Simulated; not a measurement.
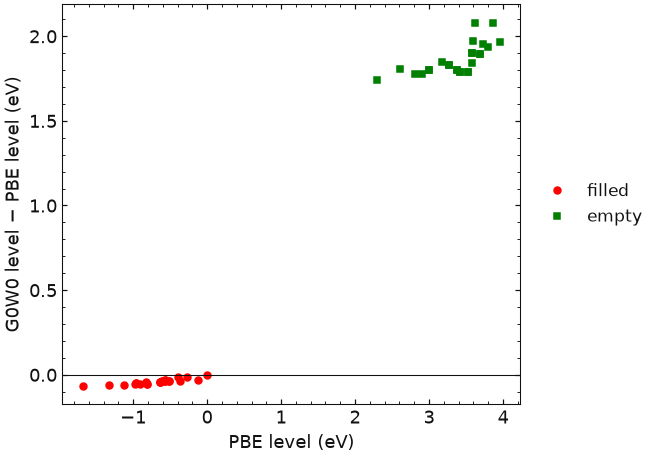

Change of each level from PBE to G0W0 against its PBE energy, both sets counted from their own valence top.

System: NiAs-type CsH, space group P6_3/mmc, 4 atoms in the cell, relaxed with r2SCAN; a = 4.368 Å, c = 7.849 Å (hexagonal axes). Starting point: PBE, built-in PAW set, no spin polarisation, no spin-orbit coupling, 6×6×2 k mesh, 420 eV cutoff, fixed occupations. Many-body step: G0W0 with empty bands 210, screening cutoff 80 eV and frequency treatment contour deformation.

### By how much does the gap open?

Over the k points that were corrected, the smallest gap goes from 2.29 eV in PBE (direct at M) to 4.04 eV in G0W0 (direct at M), a change of +1.75 eV (+76 %).

### Is the valence band stretched or squeezed?

Down to 1.7 eV under the top, the filled levels drop by about 0.04 eV more for each eV of depth, so the valence band is stretched by about 4 %.

### Is the correction a rigid shift of the empty levels?

Counted from the valence top, the lowest empty level moves by +1.75 eV at M, +1.81 eV at Γ and +1.80 eV at L; over the 13 points that were corrected the shifts run from +1.75 to +1.90 eV: a spread of 0.15 eV on a mean of 1.82 eV, so one scissor shift describes this level well.

| k point | PBE direct gap (eV) | G0W0 direct gap (eV) |
| --- | --- | --- |
| M | 2.29 | 4.04 |
| Γ | 2.73 | 4.56 |
| L | 3.60 | 5.43 |

Spin-orbit coupling is left out, which matters for Cs. The k mesh is thin for GW. The usual form of CsH is rocksalt. Bands, cutoffs and mesh are finite, so these values aren't at the basis limit.

Cost: the run behind this (4 atoms in its input) took 78 s of wall time on 2 threads of Arm Neoverse V1, with a peak memory of 0.59 GiB. Launch command: `dft run input.yaml --threads 2 --pin off --max-ram 3686MiB --backend cpu --events-out ev --progress --plain --runs-dir out`. The host was shared, and the program was a development build.
